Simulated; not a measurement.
# linear Co chain under tension and compression

Aim: how do moment and conductance of the linear Co chain follow its length?

Main program and level: unnamed code; DFT PBEsol, plane waves, PAW; relaxation of a chain's period, in the first sound run; inputs show where later runs differ.

## 1. Set-up

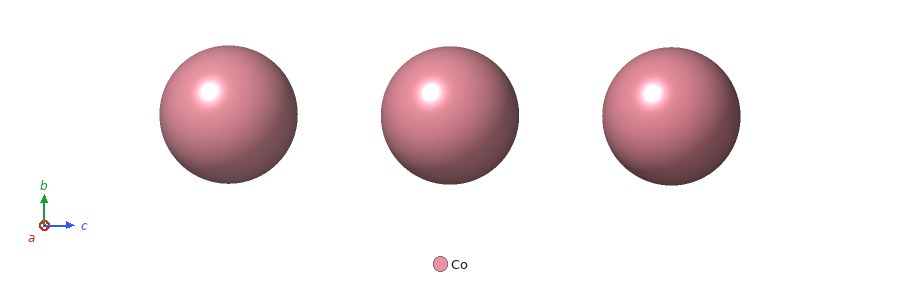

The starting structure, seen from the side, with the c axis across the page (cobalt pink). 1×1×2 cells are drawn. Some periodic images of atoms are drawn too.

The cell holds 1 atom: 1 Co. Its edges and angles: a = 7.500 Å, b = 7.500 Å, c = 2.344 Å, α = 90.0°, β = 90.0°, γ = 90.0°. Vacuum lies along a and b. The structure's axis is c.

## 2. The relaxed wire

Band widths follow the bond lengths, so the chain is relaxed first. The atoms and the third cell vector are free; the box across stays fixed as vacuum. Moments are seeded so that a magnetic state can form if it lies lower. A Fermi-Dirac smearing is set since the result may be a metal. The pressure printed is a third of the stress's trace over the whole box, vacuum included; only the stress along the axis is relaxed.

input.yaml reads:

```yaml
crystal:
  lattice:
    - [7.5, 0.0, 0.0]
    - [0.0, 7.5, 0.0]
    - [0.0, 0.0, 2.3436]
  atoms:
    - { symbol: Co, position: [0.5, 0.5, 0.0], spin: 2.0 }
magnetization:
  spin_polarized: true
kpoints:
  mp_grid: { grid: [1, 1, 35] }
scf:
  occupations: { method: fermi_dirac, width: 0.05 }
hamiltonian:
  xc: pbesol
relax:
  cell: { fix: [a, b, alpha, beta, gamma] }
  max_steps: 60
```

Started as:

```bash
$ dft run input.yaml --threads 4 --pin off --max-ram 8192MiB --backend cpu --events-out ev --progress --plain --runs-dir out
```

Numbers of over 12 decimals in the logs are rounded to 6 here.

What it wrote:

```text
Engine: dft, aarch64-unknown-linux-gnu
Pseudopotentials: kind: paw
Pseudopotential: Co, paw, valence charge 17, recommended cutoff 420 eV (normal), Co.paw
Functional definition: PBEsol
  exchange = pbesol_x
  correlation = pbesol_c
Crystal: 1 atoms, lattice volume = 131.827 Å³
Basis set: ecut = 420 eV, 2551 PW (Γ), exchange–correlation on 108×108×32 points (8 copies of the dense FFT grid, shifted against one another)
Bands: 14, of which v1, the nominal top of the filled ones, is band 9 counted from 1 (8 counted from 0)
Symmetry: 16 space group operations
Space group: P4/mmm (ITA 123), of the structure as read, at distance tolerance 5.1e-5 Å
Magnetic group: BNS 123.339 (UNI 999), of the structure as read, at distance tolerance 5.1e-5 Å
k-points: 18 of 35
Non-local potential: Co, projectors of the file, l = 0: 3, l = 1: 2, l = 2: 3, l = 3: 1
PAW form: soft (Blöchl's): semilocal exchange-correlation on the pseudo side does not see the compensation charge
PAW frozen core: Co, regenerated for the run's functional, and the local potential with it (the file was generated under x = pbe(κ = 0.804, μ = 0.219515), c = pbe(β = 0.066725))
PAW one-centre angular grid: Co, 590 points (default); XC on 64 Gauss nodes
Initial density: superposition of atomic densities (neutral atoms: chi_scale 0, normalization atom)
Starting moments: Σ|m| = 2 μB on 1 of 1 site
Initial wavefunctions: pseudopotential atomic-orbital guess
Functional: x = pbesol(κ = 0.804, μ = 0.123457), c = pbesol(β = 0.046)
SCF iter   1: F=—  HF=-5088.304578 eV  |F-HF|=—  |Δ(HF+E_count)|=         —  Δρ=3.06e-2 (↑3.06e-2 ↓9.85e-3)  dr2=1.13e0  dr2_m=3.95e-1  M=2.334 μB ∫|m|=2.340 μB  β_m=0.30  ethr=3.10e-3  ⟨swp⟩=5.4  Hψ=2934  notcnv=0
Mixer restart at iter 1: flushing history
preconditioner: auto → LDOS  [metal: Δε(μ)=0.033 eV  Ē_g=6.231 eV  σ=0.050 eV  W_gap=0.16  n_scr=20 (ndim 8)  ℏωp=9.7 eV  f_vac=0.695  D(μ)=4.24/eV (n_scr^D=24)]
spin=Collinear: LDOS preconditioning applied to the charge; magnetization (m = ρ↑ − ρ↓) channel mixes plain (no charge-response kernel on spin).
SCF iter   2: F=—  HF=-5088.717852 eV  |F-HF|=—  |Δ(HF+E_count)|=   4.13e-1  Δρ=1.73e-2 (↑1.73e-2 ↓1.08e-2)  dr2=3.39e-1  dr2_m=2.10e-1  M=2.344 μB ∫|m|=2.355 μB  β_m=0.53  ethr=3.10e-3  ⟨swp⟩=2.5  Hψ=1134  notcnv=0  defer=7
SCF iter   3: F=—  HF=-5089.164155 eV  |F-HF|=—  |Δ(HF+E_count)|=   4.46e-1  Δρ=3.25e-3 (↑3.25e-3 ↓2.15e-3)  dr2=1.93e-2  dr2_m=5.56e-3  M=2.314 μB ∫|m|=2.339 μB  β_m=0.60  ethr=2.00e-3  ⟨swp⟩=3.0  Hψ=949  notcnv=0  defer=7
SCF iter   4: F=—  HF=-5089.207816 eV  |F-HF|=—  |Δ(HF+E_count)|=         —  Δρ=1.41e-3 (↑1.41e-3 ↓1.04e-3)  dr2=2.20e-3  dr2_m=4.90e-4  M=2.308 μB ∫|m|=2.334 μB  β_m=0.60  ethr=1.14e-4  ⟨swp⟩=2.4  Hψ=1071  notcnv=0  defer=7
Mixer restart at iter 4: flushing history
SCF iter   5: F=—  HF=-5089.396850 eV  |F-HF|=—  |Δ(HF+E_count)|=         —  Δρ=1.96e-2 (↑9.78e-4 ↓1.96e-2)  dr2=7.33e-2  dr2_m=1.18e-1  M=2.311 μB ∫|m|=2.334 μB  β_m=1.00  ethr=1.29e-5  ⟨swp⟩=2.1  Hψ=629  notcnv=0  defer=7
Mixer restart at iter 5: flushing history
SCF iter   6: F=—  HF=-5089.256977 eV  |F-HF|=—  |Δ(HF+E_count)|=   1.40e-1  Δρ=9.90e-4 (↑7.51e-4 ↓9.90e-4)  dr2=3.72e-4  dr2_m=7.60e-4  M=2.311 μB ∫|m|=2.333 μB  β_m=0.60  ethr=2.94e-4  ⟨swp⟩=2.7  Hψ=990  notcnv=0  defer=7
SCF iter   7: F=—  HF=-5089.257800 eV  |F-HF|=—  |Δ(HF+E_count)|=   8.23e-4  Δρ=6.92e-4 (↑3.18e-4 ↓6.92e-4)  dr2=1.78e-4  dr2_m=2.78e-4  M=2.311 μB ∫|m|=2.331 μB  β_m=0.80  ethr=2.19e-6  ⟨swp⟩=2.7  Hψ=1195  notcnv=0  defer=8
SCF iter   8: F=—  HF=-5089.258299 eV  |F-HF|=—  |Δ(HF+E_count)|=   4.99e-4  Δρ=3.82e-4 (↑3.82e-4 ↓3.23e-4)  dr2=3.22e-4  dr2_m=2.15e-6  M=2.311 μB ∫|m|=2.332 μB  β_m=0.64  ethr=1.05e-6  ⟨swp⟩=2.0  Hψ=990  notcnv=0  defer=8
SCF iter   9: F=—  HF=-5089.258217 eV  |F-HF|=—  |Δ(HF+E_count)|=   8.23e-5  Δρ=4.96e-5 (↑4.96e-5 ↓4.41e-5)  dr2=7.68e-7  dr2_m=2.37e-6  M=2.311 μB ∫|m|=2.331 μB  β_m=0.82  ethr=1.05e-6  ⟨swp⟩=2.6  Hψ=910  notcnv=0  defer=8
SCF iter  10: F=—  HF=-5089.258218 eV  |F-HF|=—  |Δ(HF+E_count)|=   1.53e-6  Δρ=1.23e-5 (↑6.19e-6 ↓1.23e-5)  dr2=3.44e-8  dr2_m=7.92e-8  M=2.311 μB ∫|m|=2.331 μB  β_m=0.82  ethr=4.52e-9  ⟨swp⟩=2.1  Hψ=938  notcnv=0  defer=8
SCF iter  11: F=-5089.258218 eV  HF=-5089.258218 eV  |F-HF|=1.00e-8  |Δ(HF+E_count)|=   6.38e-8  Δρ=1.33e-6 (↑1.33e-6 ↓1.25e-6)  dr2=1.42e-9  dr2_m=1.26e-9  M=2.311 μB ∫|m|=2.331 μB  ethr=2.03e-10  ⟨swp⟩=1.8  Hψ=1616  notcnv=0
SCF 1 converged in 11 iterations: F = -5089.258218 eV  dr2 = 1.42e-9
  greatest PAW one-centre occupation: 1.003 electrons in one spin orbital (limit 2), on the Co atom at site 0 (counted from 0), in its partial waves of l = 1
relax step   1: F+E_penalty+E_count = -5089.25821823 eV  Δ(F+E_penalty+E_count) = +0.000e0 eV  max|allowed force component| = 0.000e0 eV/Å  Δτ_max = 0.0000 Å  P = -1.012 GPa  Ω = 131.827 Å³  fix = [a, b, alpha, beta, gamma]  reactions: a -0.144, b -0.144 GPa  (11 SCF iters, dr2 threshold 1.00e-7 eV, accepted)
Crystal: 1 atoms, lattice volume = 128.447 Å³
Basis set: ecut = 420 eV, 2511 PW (Γ), exchange–correlation on 108×108×32 points (8 copies of the dense FFT grid, shifted against one another)
Initial density: handed on by an earlier stage of this run
Starting moments: Σ|m| = 2 μB on 1 of 1 site; this step starts from the density that it was given
Initial wavefunctions: those handed on with the density
iter 1 solved again at ethr=1.27e-5 eV; its pass at ethr=3.10e-3 eV (dr2=2.17e-3 eV) is discarded
SCF iter   1: F=—  HF=-5089.307919 eV  |F-HF|=—  |Δ(HF+E_count)|=         —  Δρ=1.30e-3 (↑6.55e-4 ↓1.30e-3)  dr2=2.60e-3  dr2_m=2.54e-4  M=2.310 μB ∫|m|=2.329 μB  β_m=0.65  ethr=1.27e-5  ⟨swp⟩=2.4  Hψ=3436  notcnv=0
preconditioner: auto → Resta (q_TF=auto, 1.948 Å⁻¹)  ε∞=3.5  [insulator: Δε(μ)=0.142 eV  Ē_g=6.275 eV  σ=0.050 eV  W_gap=0.61  n_scr=20 (ndim 8)  ℏωp=9.8 eV  f_vac=0.719  D(μ)=1.53/eV (n_scr^D=8)  ε∞_Penn≈3.5  vacuum switching on, ρ_ref=2.9e-3 e/Å³]
spin=Collinear: Resta preconditioning applied to the charge; magnetization (m = ρ↑ − ρ↓) channel mixes plain (no charge-response kernel on spin).
SCF iter   2: F=—  HF=-5089.307349 eV  |F-HF|=—  |Δ(HF+E_count)|=   5.71e-4  Δρ=1.08e-3 (↑1.08e-3 ↓8.13e-4)  dr2=2.53e-3  dr2_m=4.16e-5  M=2.308 μB ∫|m|=2.326 μB  β_m=0.36  ethr=1.27e-5  ⟨swp⟩=2.0  Hψ=1006  notcnv=0
SCF iter   3: F=—  HF=-5089.307421 eV  |F-HF|=—  |Δ(HF+E_count)|=   7.20e-5  Δρ=2.93e-4 (↑2.48e-4 ↓2.93e-4)  dr2=2.66e-4  dr2_m=2.75e-5  M=2.308 μB ∫|m|=2.326 μB  β_m=0.60  ethr=1.27e-5  ⟨swp⟩=2.0  Hψ=733  notcnv=0
[...]
SCF iter  14: F=—  HF=-5089.375078 eV  |F-HF|=—  |Δ(HF+E_count)|=   2.59e-6  Δρ=2.64e-5 (↑3.05e-6 ↓2.64e-5)  dr2=2.55e-7  dr2_m=1.80e-7  M=2.202 μB ∫|m|=2.234 μB  β_m=0.68  ethr=2.51e-9  ⟨swp⟩=2.8  Hψ=978  notcnv=0  defer=5
SCF iter  15: F=—  HF=-5089.375078 eV  |F-HF|=—  |Δ(HF+E_count)|=   6.69e-7  Δρ=6.87e-6 (↑2.02e-6 ↓6.87e-6)  dr2=2.70e-8  dr2_m=1.21e-8  M=2.202 μB ∫|m|=2.234 μB  β_m=0.84  ethr=1.50e-9  ⟨swp⟩=2.0  Hψ=785  notcnv=0  defer=5
SCF iter  16: F=-5089.375078 eV  HF=-5089.375078 eV  |F-HF|=1.59e-9  |Δ(HF+E_count)|=   4.23e-8  Δρ=8.44e-7 (↑7.32e-7 ↓8.44e-7)  dr2=1.63e-9  dr2_m=3.21e-11  M=2.202 μB ∫|m|=2.234 μB  ethr=1.59e-10  ⟨swp⟩=2.5  Hψ=1826  notcnv=0
SCF 3 converged in 16 iterations: F = -5089.375078 eV  dr2 = 1.63e-9
  greatest PAW one-centre occupation: 1.004 electrons in one spin orbital (limit 2), on the Co atom at site 0 (counted from 0), in its partial waves of l = 1
relax step   3: F+E_penalty+E_count = -5089.37507827 eV  Δ(F+E_penalty+E_count) = -6.673e-2 eV  max|allowed force component| = 0.000e0 eV/Å  Δτ_max = 0.0000 Å  P = -0.484 GPa  Ω = 122.021 Å³  energy of the carried Pulay correction = +9.671e-4 eV  fix = [a, b, alpha, beta, gamma]  reactions: a -0.128, b -0.128 GPa  (16 SCF iters, dr2 threshold 1.00e-7 eV, accepted)
[...]
relax step   4: F+E_penalty+E_count = -5089.35855887 eV  Δ(F+E_penalty+E_count) = +1.652e-2 eV  max|allowed force component| = 0.000e0 eV/Å  Δτ_max = 0.0000 Å  P = +0.697 GPa  Ω = 115.594 Å³  energy of the carried Pulay correction = +1.642e-3 eV  fix = [a, b, alpha, beta, gamma]  (8 SCF iters, dr2 threshold 1.00e-7 eV, rejected (line search))
[...]
relax step   5: F+E_penalty+E_count = -5089.38495710 eV  Δ(F+E_penalty+E_count) = -9.879e-3 eV  max|allowed force component| = 0.000e0 eV/Å  Δτ_max = 0.0000 Å  P = -0.149 GPa  Ω = 119.847 Å³  energy of the carried Pulay correction = +1.192e-3 eV  fix = [a, b, alpha, beta, gamma]  reactions: a -0.127, b -0.127 GPa  (12 SCF iters, accepted)
[...]
relax step   6: F+E_penalty+E_count = -5089.38522715 eV  Δ(F+E_penalty+E_count) = -2.700e-4 eV  max|allowed force component| = 0.000e0 eV/Å  Δτ_max = 0.0000 Å  P = -0.077 GPa  Ω = 119.427 Å³  energy of the carried Pulay correction = +1.235e-3 eV  fix = [a, b, alpha, beta, gamma]  reactions: a -0.127, b -0.127 GPa  (6 SCF iters, dr2 threshold 9.40e-8 eV, accepted)
Basis set: ecut = 420 eV, 2335 PW (Γ), exchange–correlation on 108×108×30 points (8 copies of the dense FFT grid, shifted against one another)
Initial wavefunctions: pseudopotential atomic-orbital guess (no wavefunctions were taken with the density)
iter 1 solved again at ethr=2.88e-7 eV; its pass at ethr=3.10e-3 eV (dr2=4.89e-5 eV) is discarded
SCF iter   1: F=—  HF=-5089.384265 eV  |F-HF|=—  |Δ(HF+E_count)|=         —  Δρ=9.14e-5 (↑7.20e-5 ↓9.14e-5)  dr2=3.27e-6  dr2_m=4.19e-7  M=2.199 μB ∫|m|=2.224 μB  β_m=0.65  ethr=2.88e-7  ⟨swp⟩=3.1  Hψ=4292  notcnv=0
preconditioner: auto → LDOS  [metal: Δε(μ)=0.073 eV  Ē_g=6.753 eV  σ=0.050 eV  W_gap=0.32  n_scr=8 (ndim 8)  ℏωp=10.2 eV  f_vac=0.726  D(μ)=2.22/eV (n_scr^D=12)]
spin=Collinear: LDOS preconditioning applied to the charge; magnetization (m = ρ↑ − ρ↓) channel mixes plain (no charge-response kernel on spin).
SCF iter   2: F=—  HF=-5089.384265 eV  |F-HF|=—  |Δ(HF+E_count)|=   4.85e-7  Δρ=2.95e-5 (↑2.16e-5 ↓2.95e-5)  dr2=6.77e-7  dr2_m=5.97e-8  M=2.199 μB ∫|m|=2.224 μB  β_m=0.62  ethr=1.92e-8  ⟨swp⟩=2.4  Hψ=794  notcnv=0
SCF iter   3: F=—  HF=-5089.384265 eV  |F-HF|=—  |Δ(HF+E_count)|=   1.13e-7  Δρ=1.58e-5 (↑1.06e-5 ↓1.58e-5)  dr2=3.18e-7  dr2_m=1.04e-8  M=2.199 μB ∫|m|=2.224 μB  β_m=0.55  ethr=3.98e-9  ⟨swp⟩=2.4  Hψ=758  notcnv=0
SCF iter   4: F=—  HF=-5089.384265 eV  |F-HF|=—  |Δ(HF+E_count)|=   2.19e-8  Δρ=3.67e-6 (↑2.19e-6 ↓3.67e-6)  dr2=5.76e-9  dr2_m=7.93e-9  M=2.199 μB ∫|m|=2.224 μB  β_m=0.78  ethr=1.87e-9  ⟨swp⟩=2.2  Hψ=699  notcnv=0
SCF iter   5: F=—  HF=-5089.384265 eV  |F-HF|=—  |Δ(HF+E_count)|=   3.83e-8  Δρ=2.09e-6 (↑2.09e-6 ↓1.02e-6)  dr2=6.89e-9  dr2_m=3.27e-10  M=2.199 μB ∫|m|=2.224 μB  β_m=0.62  ethr=3.39e-11  ⟨swp⟩=2.1  Hψ=825  notcnv=0
SCF iter   6: F=—  HF=-5089.384265 eV  |F-HF|=—  |Δ(HF+E_count)|=   1.72e-9  Δρ=9.03e-7 (↑9.03e-7 ↓3.17e-7)  dr2=1.16e-9  dr2_m=1.07e-10  M=2.199 μB ∫|m|=2.224 μB  β_m=0.73  ethr=3.39e-11  ⟨swp⟩=2.1  Hψ=660  notcnv=0
SCF iter   7: F=—  HF=-5089.384265 eV  |F-HF|=—  |Δ(HF+E_count)|=  3.27e-11  Δρ=1.14e-7 (↑1.14e-7 ↓9.71e-8)  dr2=2.33e-11  dr2_m=1.55e-12  M=2.199 μB ∫|m|=2.224 μB  β_m=0.65  ethr=6.81e-12  ⟨swp⟩=2.2  Hψ=718  notcnv=0
SCF iter   8: F=-5089.384265 eV  HF=-5089.384265 eV  |F-HF|=0.00e0  |Δ(HF+E_count)|=   2.34e-9  Δρ=2.80e-8 (↑1.56e-8 ↓2.80e-8)  dr2=2.04e-13  dr2_m=3.80e-13  M=2.199 μB ∫|m|=2.224 μB  ethr=1.00e-12  ⟨swp⟩=4.1  Hψ=1897  notcnv=0
SCF 7 converged in 8 iterations: F = -5089.384265 eV  dr2 = 2.04e-13
relax step   7: F+E_penalty+E_count = -5089.38426509 eV  Δ(F+E_penalty+E_count) = +9.621e-4 eV  max|allowed force component| = 0.000e0 eV/Å  Δτ_max = 0.0000 Å  P = -0.080 GPa  Ω = 119.427 Å³  fix = [a, b, alpha, beta, gamma]  reactions: a -0.129, b -0.129 GPa  stress off target by 1.75e-2 GPa on what of the cell is left free  SCF on the basis re-selected at this cell (its energy is not comparable with the rows above)  (8 SCF iters)
basis re-selected at this cell: Δ(F+E_penalty+E_count) = +9.621e-4 eV, ΔP = -0.003 GPa vs the last step (what re-selecting the basis moved, of the pressure what is left beyond the Pulay correction that the steps carried, after the strain that the cell walked since its last selection, with what the two solves' SCF thresholds leave and, on support functions, any second-order correction that the steps lacked; it is no measure of the basis error at this ecutwfc). The dense FFT grid was sized anew with the basis: this SCF ran on 54×54×15 points, the steps before it on 54×54×16, so part of this shift can come from that change (see relax.cell in the input reference). [rest of the remark cut]
SCF converged after 8 iterations
Magnetization: 2.1994 μB (9.5997 up, 7.4003 down)
Absolute magnetization: 2.2236 μB (∫|ρ↑−ρ↓|, with the PAW one-centre terms)
Spin contamination: 0.0140 ħ² per cell (⟨S²⟩ above its minimum at these occupations)
Per-site moments (μB) at R_I (Å): [(2.021811, 0.875798)]
Free energy (F): -5089.384265 eV
Harris-Foulkes:  -5089.384265 eV  (|F-HF|=0.00e0)
Internal energy: -5089.365819 eV  (E = F + TS)
E sigma→0 (E₀):  -5089.375042 eV
Entropy (-TS):   -0.018446 eV (-18.446 meV/atom)
Fermi energy:    -2.499915 eV
--- Per-component energies (eV) ---
  E_band       = -595.420928
  E_kinetic    = 451.958845
  E_local      = -7269.776152  (includes V_loc(G=0)·N_el)
  E_nonlocal   = 466.387816
  E_hartree    = 3227.991961
  E_xc         = -152.949979
  E_vxc        = -198.044570  (∫ρ·V_xc dr)
  E_paw        = -1490.813250  (= ΣΔE_a)
  E_vpaw       = -501.930875  (= ΣTr[D̂ρ^β])
  E_aug_tail   = 0.000061  (compensation charges beyond the density's cutoff)
  E_ewald      = -322.353539
  E_core_change = 0.188419  (= ΣΔE_core)
  E_smearing   = -0.018446  (= −TS)
  E_closure    = 0.000000  (closes the sum)
  Σ components = -5089.384265   (vs F -5089.384265, Δ=0.00e0)
--- Forces (eV/Å), atoms counted from 1 ---
  atom   1  Co     0.00000000     0.00000000     0.00000000
  max |Σ_I F_I| component: 0.00e0 eV/Å
--- Stress (GPa, compression-positive) ---
       -0.128934       0.000000       0.000000
        0.000000      -0.128934       0.000000
        0.000000       0.000000       0.017515
  P = ⅓ Tr σ = -0.0801 GPa (-0.801 kbar)
--- Relaxed structure (6 steps of the walk, 5 accepted, 1 SCFs on fresh bases) ---
  F+E_penalty+E_count = -5089.38426509 eV   max|allowed force component| = 0.000e0 eV/Å   (the final SCF, on the basis selected at the relaxed cell)
  cell:  # Å, volume = 119.4270 Å³
    - [7.5, 0.0, 0.0]
    - [0.0, 7.5, 0.0]
    - [0.0, 0.0, 2.123147]
  atoms:
    - { symbol: Co, position: [0.5, 0.5, 0.0] }
```

The job ended after 10 s (4 threads of Arm Neoverse V1, shared host; peak memory 0.4 GiB).

Relaxation path:

| step | energy less that of the first step (eV) | largest force component (eV/Å) | pressure (GPa) | volume (Å³) |
| --- | --- | --- | --- | --- |
| 1 | 0.0000 | 0.0000 | -1.01 | 131.83 |
| 2 | -0.0501 | 0.0000 | -0.74 | 128.45 |
| 3 | -0.1169 | 0.0000 | -0.48 | 122.02 |
| 4 | -0.1003 | 0.0000 | 0.70 | 115.59 |
| 5 | -0.1267 | 0.0000 | -0.15 | 119.85 |
| 6 | -0.1270 | 0.0000 | -0.08 | 119.43 |
| 7* | -0.1260 | 0.0000 | -0.08 | 119.43 |

Relaxation steps marked * repeat the geometry before them on a plane-wave basis chosen anew for their cell, so energy and pressure can jump there. Relaxation step 4 was tried and not accepted.

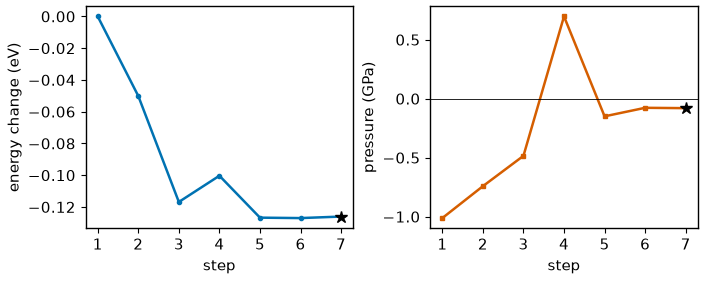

Energy and pressure along the relaxation. Stars mark steps on a basis chosen anew.

| cell as run | before | after | change |
| --- | --- | --- | --- |
| c (Å) | 2.344 | 2.123 | -9.4 % |

Final coordinates:

```xyz
1
Lattice="7.5000 0.0000 0.0000 0.0000 7.5000 0.0000 0.0000 0.0000 2.1231" Properties=species:S:1:pos:R:3
Co    3.7500    3.7500    0.0000
```

Numbers from this step:

```yaml
energy_at_zero_smearing: -5089.3750 eV
total_moment: 2.199 μB
absolute_moment: 2.224 μB
cell_length_along_the_wire: 2.123 Å
```

Site moment by atom:

| atom | site moment (μB) |
| --- | --- |
| Co1 | 2.02 |

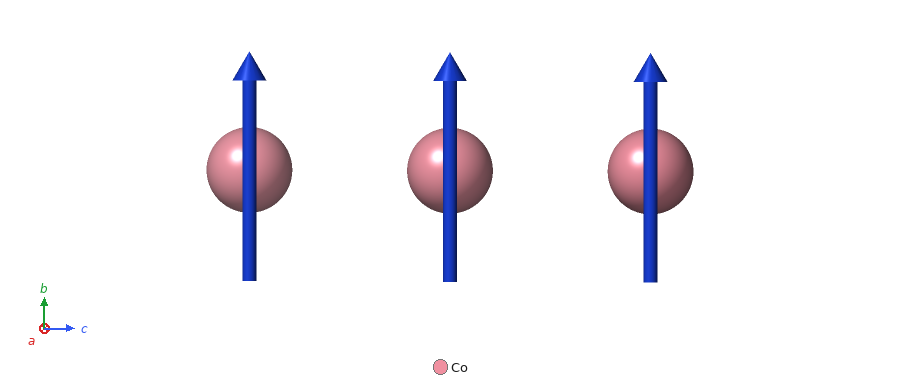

Site moment as arrows, the longest 2.02 μB. Up and down stand for the sign. Arrows give size and sign along the axis of quantisation, drawn up and down the page. 1×1×2 cells are drawn. Some periodic images of atoms are drawn too.

The cell's length comes to 2.123 Å with an absolute moment of 2.22 μB a cell.

(Part 1 of 3 ends here.)

[Logs are printed without paths, hosts, clocks, repeated set-up lines and the standing remarks that a program may print on its own settings, such as how far it seeks lower states.]

[Hosts, paths, dates, database ids (printed as entryN), source tags and the programs' standing remarks are cut or masked in the printed files.]
